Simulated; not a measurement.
## Geometry relaxation, with input and output: TaN

TaN (P3m1, 16 atoms in the cell), computed with DFT PBE, scalar-relativistic, plane waves, PAW.

The structure was built on a prototype by a generator; it need not be a known phase. The run did not end well. It belongs to a series of runs on one base structure; here: stacking ABACABCB.

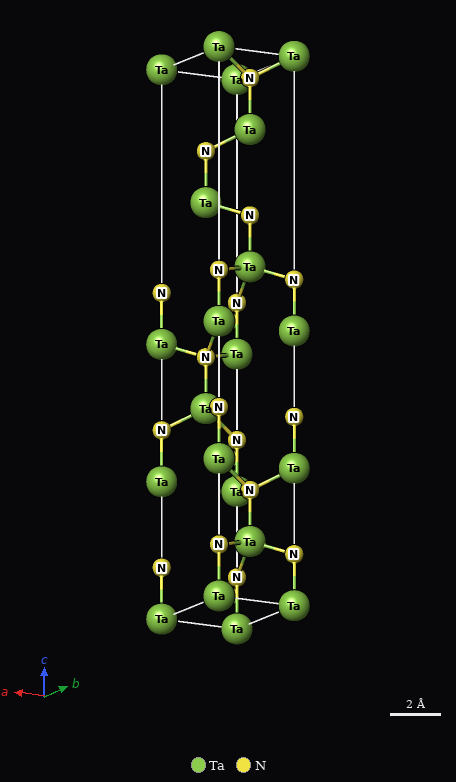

*The structure as given in the input (ball-and-stick view of the cell of the calculation, seen at an oblique angle).*

Outcome

```json
{"quantity": "outcome", "value": "stopped at the time limit"}
{"quantity": "space group (tolerance 0.01 Å)", "value": "P3m1 (156)"}
{"quantity": "hardware", "value": "1 thread of Intel Xeon @ 2.50GHz (Skylake/Cascade Lake), 189 GiB of memory available, shared host"}
{"quantity": "wall time", "value": "9 min"}
{"quantity": "peak memory", "value": "1.1 GiB"}
```

The run was cut off by its time limit, so the output is incomplete.

Input
```yaml
crystal:
  lattice:
    - [3.1522049397, 0.0, 0.0]
    - [-1.5761024698, 2.7298895557, 0.0]
    - [0.0, 0.0, 24.4171992371]
  atoms:
    - { symbol: Ta, position: [0.0, 0.0, 0.0] }
    - { symbol: "N", position: [0.0, 0.0, 0.09375] }
    - { symbol: Ta, position: [0.3333333333, 0.6666666667, 0.125] }
    - { symbol: "N", position: [0.3333333333, 0.6666666667, 0.21875] }
    - { symbol: Ta, position: [0.0, 0.0, 0.25] }
    - { symbol: "N", position: [0.0, 0.0, 0.34375] }
    - { symbol: Ta, position: [0.6666666667, 0.3333333333, 0.375] }
    - { symbol: "N", position: [0.6666666667, 0.3333333333, 0.46875] }
    - { symbol: Ta, position: [0.0, 0.0, 0.5] }
    - { symbol: "N", position: [0.0, 0.0, 0.59375] }
    - { symbol: Ta, position: [0.3333333333, 0.6666666667, 0.625] }
    - { symbol: "N", position: [0.3333333333, 0.6666666667, 0.71875] }
    - { symbol: Ta, position: [0.6666666667, 0.3333333333, 0.75] }
    - { symbol: "N", position: [0.6666666667, 0.3333333333, 0.84375] }
    - { symbol: Ta, position: [0.3333333333, 0.6666666667, 0.875] }
    - { symbol: "N", position: [0.3333333333, 0.6666666667, 0.96875] }
basis:
  ecutwfc: 420
kpoints:
  mp_grid: { grid: [18, 18, 2] }
hamiltonian:
  xc: pbe
scf:
  occupations: { method: gaussian, width: 0.1 }
output:
  forces: true
  stress: true
  eigenvalues: true
  populations: true
relax:
  adjacent_minimum: "off"
  f_tol: 0.01
  max_steps: 45
  cell: { stress_tol: 0.05 }
```

Command:
```bash
dft run input.yaml --threads 1 --pin off --max-ram 2560MiB --backend cpu --events-out ev --progress --plain --runs-dir out
```

What the program printed
```
Engine: dft, x86_64-unknown-linux-gnu
Pseudopotentials: kind: paw
Pseudopotential: Ta, paw, valence charge 13, recommended cutoff 420 eV (normal), Ta.paw
Pseudopotential: N, paw, valence charge 5, recommended cutoff 420 eV (normal), N.paw
Functional definition: PBE
  parameter kappa = 0.804
  parameter beta = 0.06672455060314922
  exchange = pbe_x(kappa = kappa, mu = beta*pi^2/3)
  correlation = pbe_c(beta = beta)
Crystal: 16 atoms, lattice volume = 210.114 Å³
Basis set: ecut = 420 eV, 4053 PW (Γ), exchange–correlation on 48×48×360 points (8 copies of the dense FFT grid, shifted against one another)
Bands: 88, of which v1, the nominal top of the filled ones, is band 72 counted from 1 (71 counted from 0)
Symmetry: 6 space group operations
Space group: P3m1 (ITA 156), of the structure as read, at distance tolerance 5.9e-5 Å
k-points: 74 of 648 (time reversal used)
Non-local potential: Ta, projectors of the file, l = 0: 3, l = 1: 2, l = 2: 2, l = 3: 1
Non-local potential: N, projectors of the file, l = 0: 2, l = 1: 2, l = 2: 1
PAW form: soft (Blöchl's): semilocal exchange-correlation on the pseudo side does not see the compensation charge
PAW one-centre angular grid: Ta, 590 points (default); XC on 64 Gauss nodes
PAW one-centre angular grid: N, 110 points (default); XC on 64 Gauss nodes
Initial density: superposition of atomic densities (neutral atoms: chi_scale 0, normalization atom), corrected by the library's trained network
Initial wavefunctions: pseudopotential atomic-orbital guess
Functional: x = pbe(κ = 0.804, μ = 0.2195149727645171), c = pbe(β = 0.06672455060314922)
SCF iter   1: F=—  HF=-82537.517519 eV  |F-HF|=—  |Δ(HF+E_count)|=         —  Δρ=1.19e-2  dr2=1.59e0  ethr=1.77e-3  ⟨swp⟩=6.0  Hψ=25014  notcnv=0
preconditioner: auto → Kerker (q_TF=auto, 2.562 Å⁻¹)  [metal: Δε(μ)=0.018 eV  Ē_g=8.576 eV  σ=0.100 eV  W_gap=0.10  n_scr=72 (ndim 8)  ℏωp=22.9 eV  f_vac=0.000  D(μ)=6.94/eV (n_scr^D=60)]
SCF iter   2: F=—  HF=-82537.462190 eV  |F-HF|=—  |Δ(HF+E_count)|=   5.53e-2  Δρ=5.20e-3  dr2=6.22e-1  ethr=1.10e-3  ⟨swp⟩=1.1  Hψ=7588  notcnv=0  defer=6
SCF iter   3: F=—  HF=-82537.447131 eV  |F-HF|=—  |Δ(HF+E_count)|=   1.51e-2  Δρ=1.12e-3  dr2=4.19e-2  ethr=4.32e-4  ⟨swp⟩=1.0  Hψ=5960  notcnv=0  defer=8
SCF iter   4: F=—  HF=-82537.446141 eV  |F-HF|=—  |Δ(HF+E_count)|=   9.90e-4  Δρ=4.67e-4  dr2=1.85e-3  ethr=2.91e-5  ⟨swp⟩=1.0  Hψ=5962  notcnv=0  defer=8
SCF iter   5: F=—  HF=-82537.446070 eV  |F-HF|=—  |Δ(HF+E_count)|=   7.05e-5  Δρ=1.28e-4  dr2=8.10e-5  ethr=1.29e-6  ⟨swp⟩=2.2  Hψ=7652  notcnv=0  defer=8
SCF iter   6: F=—  HF=-82537.445833 eV  |F-HF|=—  |Δ(HF+E_count)|=   2.38e-4  Δρ=3.85e-5  dr2=6.06e-6  ethr=5.63e-8  ⟨swp⟩=2.0  Hψ=8639  notcnv=0  defer=140
SCF iter   7: F=—  HF=-82537.445832 eV  |F-HF|=—  |Δ(HF+E_count)|=   3.19e-7  Δρ=1.33e-5  dr2=8.96e-7  ethr=4.21e-9  ⟨swp⟩=2.0  Hψ=8910  notcnv=0  defer=140
SCF iter   8: F=-82537.445832 eV  HF=-82537.445832 eV  |F-HF|=6.07e-8  |Δ(HF+E_count)|=   2.14e-8  Δρ=3.33e-6  dr2=8.76e-8  ethr=6.94e-11  ⟨swp⟩=9.3  Hψ=28630  notcnv=0
SCF 1 converged in 8 iterations: F = -82537.445832 eV  dr2 = 8.76e-8
  greatest PAW one-centre occupation: 0.999 electrons in one spin orbital (limit 2), on the Ta atom at site 0 (counted from 0), in its partial waves of l = 0
relax step   1: F+E_penalty+E_count = -82537.44583240 eV  Δ(F+E_penalty+E_count) = +0.000e0 eV  max|allowed force component| = 3.397e0 eV/Å  Δτ_max = 0.0000 Å  P = +13.876 GPa  Ω = 210.114 Å³  (8 SCF iters, dr2 threshold 1.00e-7 eV, accepted)
Crystal: 16 atoms, lattice volume = 213.654 Å³
Basis set: ecut = 420 eV, 4277 PW (Γ), exchange–correlation on 48×48×360 points (8 copies of the dense FFT grid, shifted against one another)
Initial density: handed on by an earlier stage of this run
Initial wavefunctions: those handed on with the density
iter 1 solved again at ethr=1.99e-3 eV; its pass at ethr=3.10e-3 eV (dr2=2.86e0 eV) is discarded
SCF iter   1: F=—  HF=-82540.465659 eV  |F-HF|=—  |Δ(HF+E_count)|=         —  Δρ=1.68e-2  dr2=2.87e0  ethr=1.99e-3  ⟨swp⟩=1.0  Hψ=37284  notcnv=0
preconditioner: auto → Kerker (q_TF=auto, 2.555 Å⁻¹)  [metal: Δε(μ)=0.013 eV  Ē_g=8.466 eV  σ=0.100 eV  W_gap=0.07  n_scr=72 (ndim 8)  ℏωp=22.7 eV  f_vac=0.000  D(μ)=5.99/eV (n_scr^D=34)]
SCF iter   2: F=—  HF=-82540.337489 eV  |F-HF|=—  |Δ(HF+E_count)|=   1.28e-1  Δρ=8.94e-3  dr2=1.24e0  ethr=1.99e-3  ⟨swp⟩=1.0  Hψ=6512  notcnv=0
SCF iter   3: F=—  HF=-82540.274802 eV  |F-HF|=—  |Δ(HF+E_count)|=   6.27e-2  Δρ=1.55e-3  dr2=3.53e-2  ethr=8.59e-4  ⟨swp⟩=1.2  Hψ=6579  notcnv=0
SCF iter   4: F=—  HF=-82540.274232 eV  |F-HF|=—  |Δ(HF+E_count)|=   5.70e-4  Δρ=6.10e-4  dr2=4.23e-3  ethr=2.45e-5  ⟨swp⟩=1.4  Hψ=6613  notcnv=0
SCF iter   5: F=—  HF=-82540.274041 eV  |F-HF|=—  |Δ(HF+E_count)|=   1.92e-4  Δρ=2.14e-4  dr2=3.05e-4  ethr=2.94e-6  ⟨swp⟩=2.0  Hψ=7177  notcnv=0
SCF iter   6: F=—  HF=-82540.273758 eV  |F-HF|=—  |Δ(HF+E_count)|=   2.83e-4  Δρ=7.25e-5  dr2=1.62e-5  ethr=2.12e-7  ⟨swp⟩=2.0  Hψ=8926  notcnv=0
```

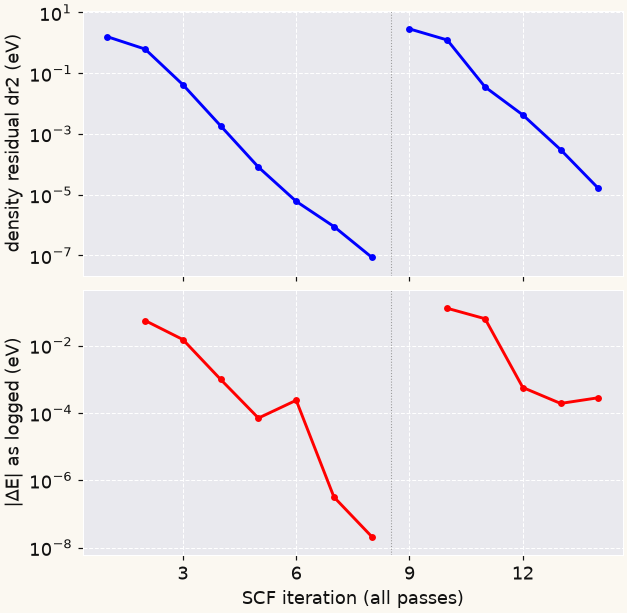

*Convergence of the self-consistent field: density residual dr2 and size of the energy change against the SCF iteration. Dotted lines part the SCF passes that the log prints in full.*
